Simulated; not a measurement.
## A series of single points on C

System: C (P4/mmm, 1 atom in the cell).
Method: Kohn-Sham DFT of a periodic cell, PBE, built-in PAW, no spin polarisation.

The 6 runs differ only in the geometry, by an even scaling of the cell at fixed fractional positions. The structure was built on a prototype by a generator; it need not be a known phase.

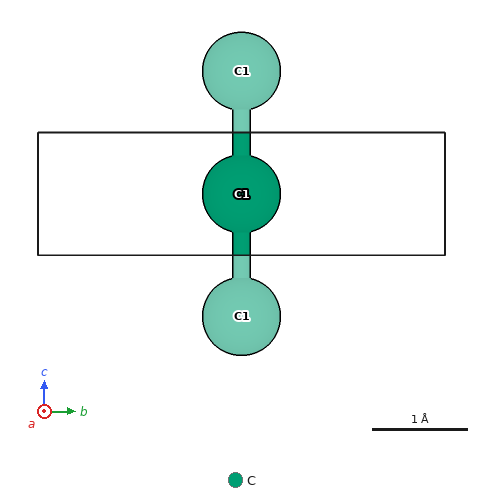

Figure 1. The structure of run 4 (ball-and-stick view of the cell of the calculation, along the a axis; neighbours outside the cell are drawn fainter; atoms are numbered from 1 in the order of the input).

**Input of run 4**
```yaml
crystal:
  lattice:
    - [4.283350755, 0.0, 0.0]
    - [0.0, 4.283350755, 0.0]
    - [0.0, 0.0, 1.2907822342]
  atoms:
    - { symbol: C, position: [0.5, 0.5, 0.5] }
hamiltonian:
  xc: pbe
  pseudopotentials: { kind: paw }
kpoints:
  mp_grid: { grid: [6, 6, 20] }
scf:
  occupations: { method: fermi_dirac, width: 0.05 }
output:
  forces: true
  stress: true
  eigenvalues: true
```

Command:
```bash
dft run input.yaml --threads 2 --pin off --max-ram 5632MiB --backend cpu --events-out ev --progress --plain --runs-dir out
```

Run 5 differs from it as follows:
```diff
-    - [4.283350755, 0.0, 0.0]
-    - [0.0, 4.283350755, 0.0]
-    - [0.0, 0.0, 1.2907822342]
+    - [4.3111655004, 0.0, 0.0]
+    - [0.0, 4.3111655004, 0.0]
+    - [0.0, 0.0, 1.2991641719]
```

**Results, with one run withheld**

| run | volume per atom (Å³) | free energy per atom, from the lowest run given (meV) | pressure (GPa) |
| --- | --- | --- | --- |
| 1 | 22.289 | 13.04 | 4.41 |
| 2 | 22.753 | 3.49 | 2.21 |
| 3 | 23.218 | 0.00 | 0.20 |
| 4 | 23.682 | 2.18 | −1.64 |
| 5 | 24.146 | ? | ? |
| 6 | 24.611 | 21.30 | −4.88 |

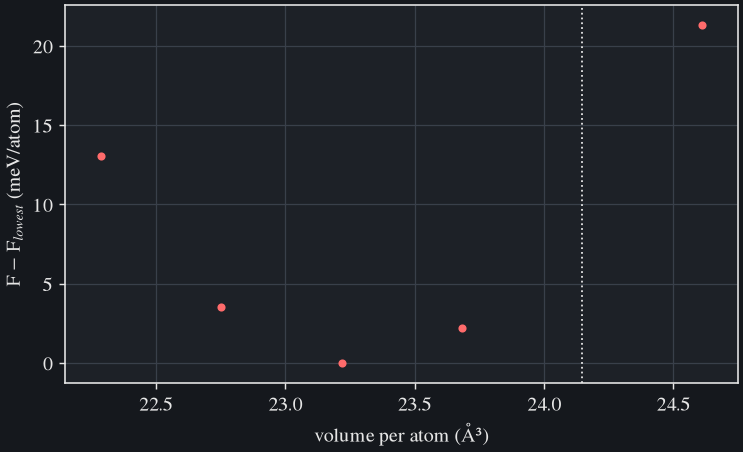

Figure 2. Free energy per atom of the runs given; the dotted line marks run 5.

Fit the runs given and predict run 5.

A cubic polynomial in V^(−2/3) (the Birch–Murnaghan form), fitted to the 5 runs given, misses them by at most 0.02 meV per atom. With x = V^(−2/3) − 0.12262 Å⁻², it reads F = 0.003177 − 179.17 x + 1.038e+06 x² − 1.5431e+06 x³ (meV per atom). At run 5 it gives 9.40 meV per atom, and the run itself gives 9.41. The slope of the fit gives a pressure −dF/dV of −3.32 GPa there, and the run prints −3.33 GPa. The fit has its minimum at 23.265 Å³ per atom, where V d²F/dV² gives 95.6 GPa. Cell shape and fractional positions are held, so this is the stiffness under even scaling; the relaxed bulk modulus wasn't computed.

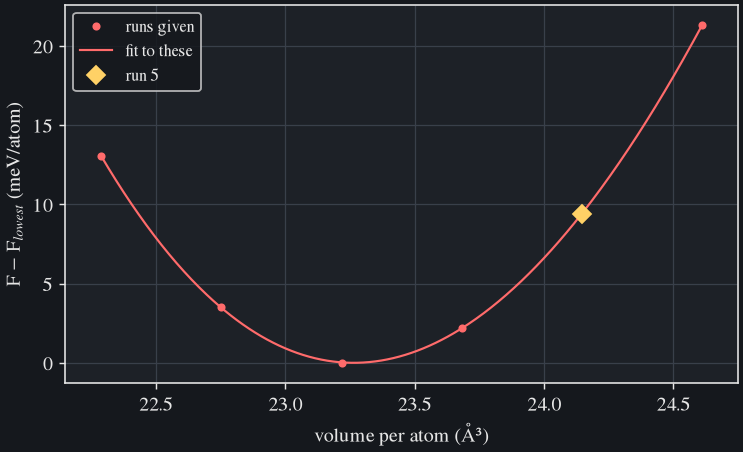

Figure 3. The fit and the withheld run.

**Output, shortened to warnings, some set-up lines, iterations and results (run 5)**
```
Basis set: ecut = 420 eV, 461 PW (Γ), exchange–correlation on 60×60×18 points (8 copies of the dense FFT grid, shifted against one another)
Symmetry: 16 space group operations
k-points: 110 of 720
Initial density: superposition of atomic densities (neutral atoms: chi_scale 0, normalization atom), corrected by the library's trained network
[...]
SCF iter   1: F=—  HF=-249.910598 eV  |F-HF|=—  |Δ(HF+E_count)|=         —  Δρ=4.89e-3  dr2=2.38e-3  ethr=1.77e-3  ⟨swp⟩=4.7  Hψ=5589  notcnv=0
SCF iter   2: F=—  HF=-249.911970 eV  |F-HF|=—  |Δ(HF+E_count)|=   1.37e-3  Δρ=9.12e-4  dr2=2.87e-4  ethr=5.94e-5  ⟨swp⟩=2.2  Hψ=1882  notcnv=0  defer=46
SCF iter   3: F=—  HF=-249.911956 eV  |F-HF|=—  |Δ(HF+E_count)|=   1.34e-5  Δρ=2.96e-4  dr2=2.59e-5  ethr=7.18e-6  ⟨swp⟩=2.7  Hψ=1047  notcnv=0  defer=47
SCF iter   4: F=—  HF=-249.911977 eV  |F-HF|=—  |Δ(HF+E_count)|=   2.06e-5  Δρ=3.88e-5  dr2=3.28e-7  ethr=6.47e-7  ⟨swp⟩=2.2  Hψ=851  notcnv=0  defer=47
SCF iter   5: F=-249.911977 eV  HF=-249.911977 eV  |F-HF|=1.17e-8  |Δ(HF+E_count)|=   4.34e-7  Δρ=6.14e-6  dr2=2.74e-9  ethr=8.20e-9  ⟨swp⟩=2.2  Hψ=858  notcnv=0  defer=47
SCF iter   6: F=-249.911977 eV  HF=-249.911977 eV  |F-HF|=1.15e-10  |Δ(HF+E_count)|=   1.18e-8  Δρ=9.28e-7  dr2=6.42e-11  ethr=6.84e-11  ⟨swp⟩=3.1  Hψ=2556  notcnv=0
SCF 1 converged in 6 iterations: F = -249.911977 eV  dr2 = 6.42e-11
SCF converged after 6 iterations
Free energy (F): -249.911977 eV
Harris-Foulkes:  -249.911977 eV  (|F-HF|=1.15e-10)
Internal energy: -249.904744 eV  (E = F + TS)
E sigma→0 (E₀):  -249.908361 eV
Entropy (-TS):   -0.007234 eV (-7.234 meV/atom)
Fermi energy:    -1.070912 eV
--- Per-component energies (eV) ---
  E_band       = -36.826145
  E_kinetic    = 87.602956
  E_local      = -270.222717  (includes V_loc(G=0)·N_el)
  E_nonlocal   = 27.606043
  E_hartree    = 91.084093
  E_xc         = -46.397200
  E_vxc        = -57.212185  (∫ρ·V_xc dr)
  E_paw        = -99.325682  (= ΣΔE_a)
  E_vpaw       = -6.768496  (= ΣTr[D̂ρ^β])
  E_aug_tail   = 0.000008  (compensation charges beyond the density's cutoff)
  E_ewald      = -40.252245
  E_smearing   = -0.007234  (= −TS)
  E_closure    = -0.000000  (closes the sum)
  Σ components = -249.911977   (vs F -249.911977, Δ=0.00e0)
--- Forces (eV/Å), atoms counted from 1 ---
  atom   1  C     -0.00000000    -0.00000000     0.00000000
  max |Σ_I F_I| component: 7.89e-31 eV/Å
--- Stress (GPa, compression-positive) ---
       -0.366775       0.000000       0.000000
        0.000000      -0.366775       0.000000
        0.000000       0.000000      -9.262529
  P = ⅓ Tr σ = -3.3320 GPa (-33.320 kbar)
```
